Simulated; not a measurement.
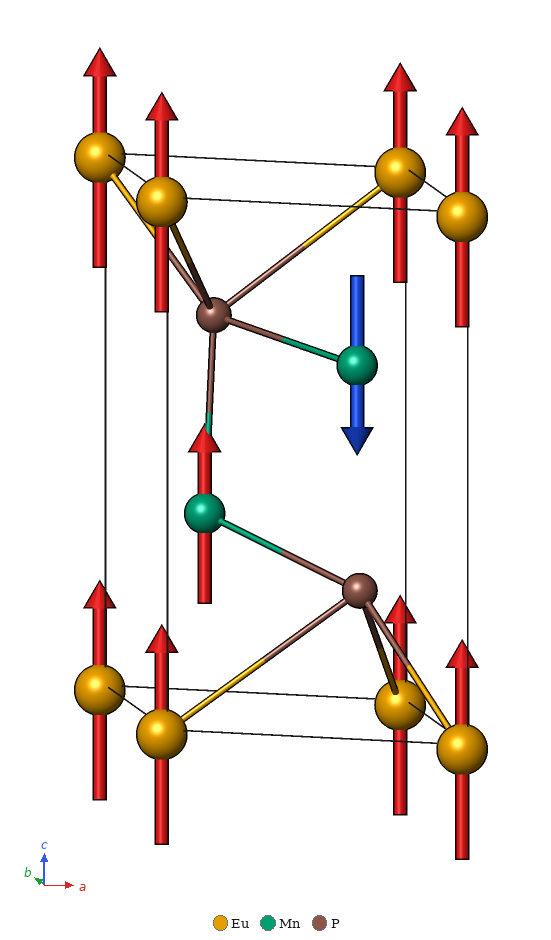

An orthographic ball-and-stick view of the structure, slightly off an axis. Lines trace the edges of the cell (the run's own, in a reduced setting). Arrows are the site magnetic moments above 0.25 μB (those induced on non-metal atoms are left out); longer means larger, and red and blue are up and down (without spin-orbit coupling the axis itself is arbitrary).

This is the lowest state found for EuMn2P2. The calculation used DFT, PAW plane waves, r2SCAN, with a basis cut at 500 eV, k-points about 0.35 Å⁻¹ apart, Fermi-Dirac smearing of 0.1 eV, collinear spins.

**Read the magnetic state from the picture.**

Ferrimagnetic (within this cell). Site moments: 1 Eu +6.7 μB, 1 Mn +3.7 μB and 1 Mn −3.7 μB. The net spin moment of the whole cell is 7.0 μB, including what lies between the atoms and on sites without an arrow.

Provenance: a known structure type with the cell strained and the atoms shaken on purpose; not relaxed. It went into a calculation with the program.

At this level of theory the cell isn't at rest (force components up to 3.6 eV/Å), so its distances can differ from those at equilibrium, the more so the softer the solid, and its magnetic state may change on relaxation.

Cost: the run behind this (5 atoms in its input) took 1.8 min on one thread (processor not recorded). The program was a development build.
